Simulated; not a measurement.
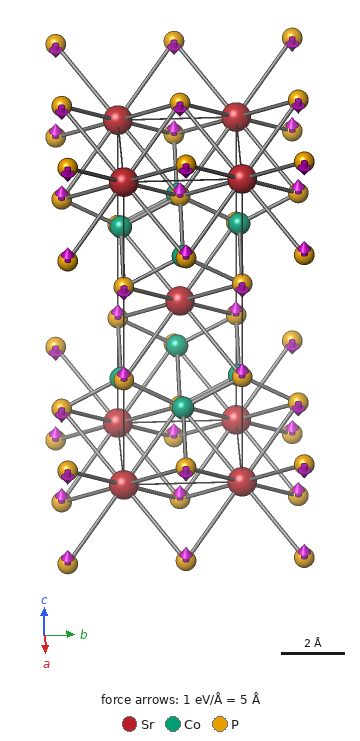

A changed version of a crystal of SrCo$_{2}$P$_{2}$ (built on the ThCr2Si2 type), with the computed forces as purple arrows. Besides, the cell is strained by −1.0 % along c and none across it (volume −1.0 %). The picture is a ball-and-stick view of the conventional cell (2 times the calculation's cell), seen from a free direction. Lengths and directions refer to the drawn axes.

Theory: DFT r2SCAN, scalar-relativistic, plane waves, PAW. Set-up: plane-wave cutoff 500 eV; k-point mesh 10 × 10 × 10; occupations gaussian; smearing width 0.05 eV; collinear spin.

### Where do the forces point?

The atoms keep their fractional coordinates. No relaxation follows. Near-neighbour distances before and after: P–Sr 3.205 → 3.196 Å, Co–P 2.193 → 2.187 Å. The space group stays I4/mmm (No. 139). The energy changes by less than 1 meV per atom. Pressure: 0.0 GPa before, 1.1 GPa after. The principal stresses (compression positive) are 1.4 GPa along c and 1.0 GPa across it. The largest forces, 0.1 eV/Å, act on 2 P atoms of the calculation's cell. The absolute magnetisation per cell goes from 1.26 to 1.29 μB (net moment 1.03 and 1.06 μB). Both are metals.

Wall-clock times with 5 atoms in the input: r2SCAN single point, 56 s; r2SCAN fixed-volume relaxation, 2.5 min. They ran on 4 threads of Arm Neoverse V1. The times give a sense of scale, and aren't a controlled comparison. The hosts were shared, so the times are rough. The program was a development build.
